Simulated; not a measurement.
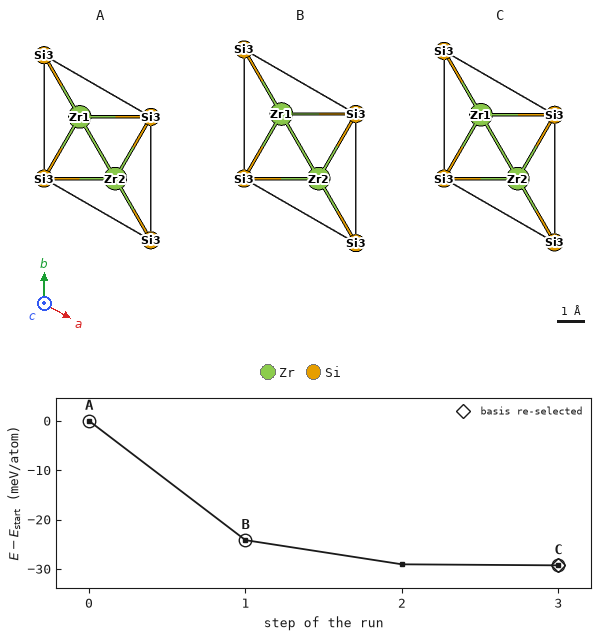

Frames of a relaxation of solid Zr2Si (a generated structure, set up in P6/mmm) (coarse preliminary run), marked on the history of the run. A ball-and-stick model of the cell of the calculation, seen along the c axis.

All numbers below come from DFT PBE, scalar-relativistic, plane waves, PAW.

The input:
```yaml
crystal:
  lattice:
    - [4.60458628, 0.0, 0.0]
    - [-2.30229314, 3.98768869, 0.0]
    - [0.0, 0.0, 2.93443904]
  atoms:
    - { symbol: Zr, position: [0.33333333, 0.66666667, 0.5] }
    - { symbol: Zr, position: [0.66666667, 0.33333333, 0.5] }
    - { symbol: Si, position: [0.0, 0.0, 0.0] }
basis:
  ecutwfc: 420
kpoints:
  mp_grid: { grid: [6, 6, 6] }
hamiltonian:
  xc: pbe
scf:
  occupations: { method: gaussian, width: 0.1 }
  lower_state_search: "off"
output:
  forces: true
  stress: true
  eigenvalues: true
relax:
  adjacent_minimum: "off"
  f_tol: 0.04
  max_steps: 70
  cell: { stress_tol: 0.4 }
```

Command:
```bash
dft run input.yaml --threads 1 --pin off --max-ram 2560MiB --backend cpu --events-out ev --progress --plain --runs-dir out
```

> What happens along the run?

Over 2 accepted moves (3 points after the start) the energy falls by 29.3 meV per atom. All forces vanish by symmetry, so only the cell relaxes. Pressure: 5.26 GPa at the start and −0.11 GPa at the end. At 1 point the geometry stayed and the basis and grid were re-selected for the new cell (energy shift of 0.2 meV per atom at most each time). No atom moves by more than 0.005 Å relative to the cell. The volume changes by +5.3 %, with a = b 4.605 → 4.764 Å (+3.5 %), c 2.934 → 2.887 Å (−1.6 %). Near-neighbour distances that change, for instance: Zr1–Zr2 2.658 → 2.750 Å, Zr1–Si3 3.036 → 3.106 Å, Zr1–Zr1 2.934 → 2.887 Å. The space group stays P6/mmm (No. 191). Energy changes below include the shifts from bases selected anew. From step 0 to 1: volume +7.9 %, energy −24.2 meV per atom. From step 1 to 3: volume −2.4 %, energy −5.1 meV per atom.

```json
{"step": "0", "E − E(0), meV/atom": "0.00", "pressure, GPa": "5.26", "volume, Å³/atom": "17.960", "note": ""}
{"step": "1", "E − E(0), meV/atom": "-24.17", "pressure, GPa": "-2.34", "volume, Å³/atom": "19.376", "note": ""}
{"step": "2", "E − E(0), meV/atom": "-29.07", "pressure, GPa": "-0.11", "volume, Å³/atom": "18.910", "note": ""}
{"step": "3", "E − E(0), meV/atom": "-29.27", "pressure, GPa": "-0.11", "volume, Å³/atom": "18.910", "note": "same geometry, new basis"}
```

Cost: the PBE cell relaxation behind this (3 atoms in its input) needed 5 s on one thread of Intel Xeon Platinum 8488C (Sapphire Rapids), with a peak memory of 0.48 GiB. The host was shared, and the program was a development build.
